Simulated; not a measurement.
LaGaO3 (space group Pnma, No. 62). Coordinates: coordinates from a relaxation with the program, DFT, PBEsol, plane waves, PAW; the starting structure was generated, so it need not be a known form of this composition.

```xyz
20
Lattice="5.4965 0.0000 0.0000 0.0000 7.7660 0.0000 0.0000 0.0000 5.5006" Properties=species:S:1:pos:R:3 pbc="T T T"
La    2.5954    5.8245    2.7132
Ga    2.7483    3.8830    0.0000
O     2.8130    5.8245    5.0969
O     1.2112    4.1904    1.2164
O     3.9595    4.1904    1.5339
La    2.9011    1.9415    2.7874
Ga    2.7483    0.0000    0.0000
O     2.6835    1.9415    0.4036
O     1.2112    7.4585    1.2164
O     3.9595    7.4585    1.5339
La    5.3437    5.8245    0.0371
Ga    0.0000    3.8830    2.7503
O     0.0648    5.8245    3.1539
O     4.2853    3.5755    4.2842
O     1.5370    3.5755    3.9666
La    0.1528    1.9415    5.4635
Ga    0.0000    0.0000    2.7503
O     5.4317    1.9415    2.3466
O     4.2853    0.3075    4.2842
O     1.5370    0.3075    3.9666
```

Analyse the octahedral framework, with x, y, z the pseudocubic axes in the order of the Glazer symbol.

Ga at the centres, O at the shared corners, La in the cavities: a perovskite-type framework of corner-sharing octahedra.

About x: in phase, 6.7°; about y: out of phase, 8.6°; about z: out of phase, 8.6°. Glazer symbol a⁺b⁻b⁻ (angles are the components of the best-fitting rigid rotation, averaged over the octahedra).

Ga–O–Ga angles along x: 156.2°; along y: 157.7°; along z: 157.7°.

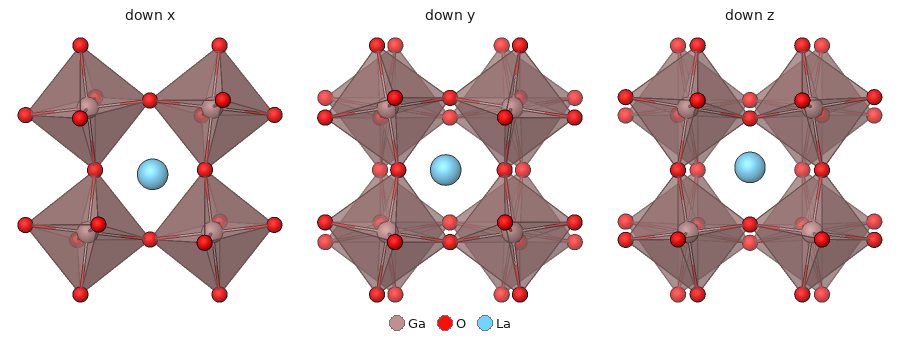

Blocks of 2 × 2 × 2 octahedra, seen down the three pseudocubic axes x, y and z (centre-to-centre directions).

Timing: the PBEsol relaxation behind this (20 atoms in its input) took 50 s of wall time on one NVIDIA H100 GPU, with 2 threads of AMD EPYC 7R13 (Zen 3). The host was shared, and the program was a development build.
